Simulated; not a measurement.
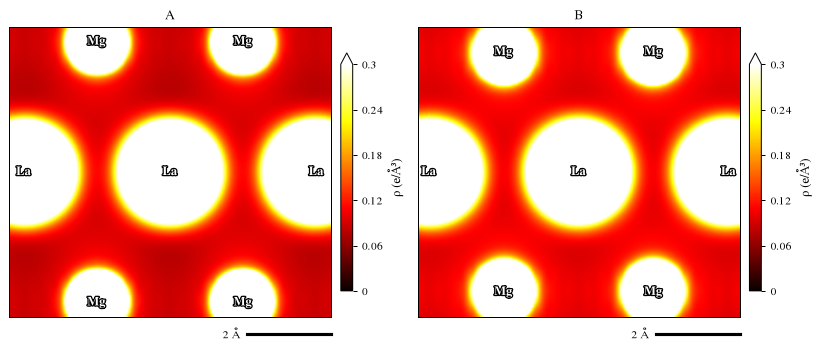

LaMg. The valence electron density of two cells that differ in size and shape, on the (011̄) plane of each (indices in the axes of the calculation cell), at one length scale and on one colour scale: A has 31.1 Å³ an atom and B 28.3.

These are results of DFT PBE, scalar-relativistic, plane waves, PAW, not measurements.

The larger cell:

```
La Mg
1.0
     3.48098    0.00000    0.00000
     0.00000    3.48098    0.00000
     0.00000    0.00000    5.13827
La Mg
1 1
Direct
  0.00000 0.00000 0.00000
  0.50000 0.50000 0.50000
```

The smaller cell: a = 3.566 Å, b = 3.566 Å, c = 4.455 Å, α = 90.00°, β = 90.00°, γ = 90.00°.

Q: What changes from the larger cell to the smaller?

A: From the larger cell to the smaller, La–La goes from 3.48 to 3.57 Å; La–Mg goes from 3.56 to 3.36 Å, and the density at its midpoint from 0.1 to 0.12 e/Å³; the pressure goes from −0.4 to 3.7 GPa.

Timing: of two timed runs behind this (PBE single point; inputs of 2 atoms), the shorter needed 5.9 s of wall time and the longer 7.9 s, on 2 threads of Intel Xeon Platinum 8259CL (Skylake/Cascade Lake). The hosts were shared, and the program was a development build.
